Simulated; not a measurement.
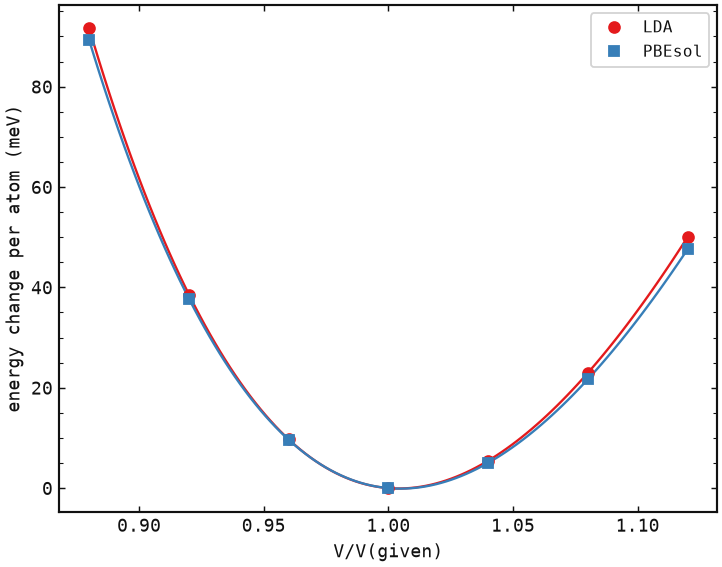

The figure shows the energy change per atom against V/V(given), with one curve for each functional, for Sn (space group Im-3m).

Computed with an electronic-structure code: plane-wave DFT, scalar-relativistic PAW made under PBE with cores redone for the functional, no dispersion; the given relaxed cell is scaled uniformly, energy at zero smearing counts from the unscaled cell, pressure at the given Fermi-Dirac smearing is positive in compression. All runs: no spin polarisation.

wave cutoff 420 eV; smearing width 0.1 eV; k mesh 13×13×13.

V(given) differs: LDA 25.42 Å³/atom, PBEsol 26.07 Å³/atom.

Order the curves by fitted bulk modulus, smallest first.

PBEsol 54.8, LDA 58.3 GPa.

Time and hardware: 14 timed runs behind this needed 0.69 to 1.4 s of wall time each (median 0.91 s), on 2 threads of Arm Neoverse V1 or Arm Neoverse V2. The hosts were shared, so the times are rough. The program was a development build.
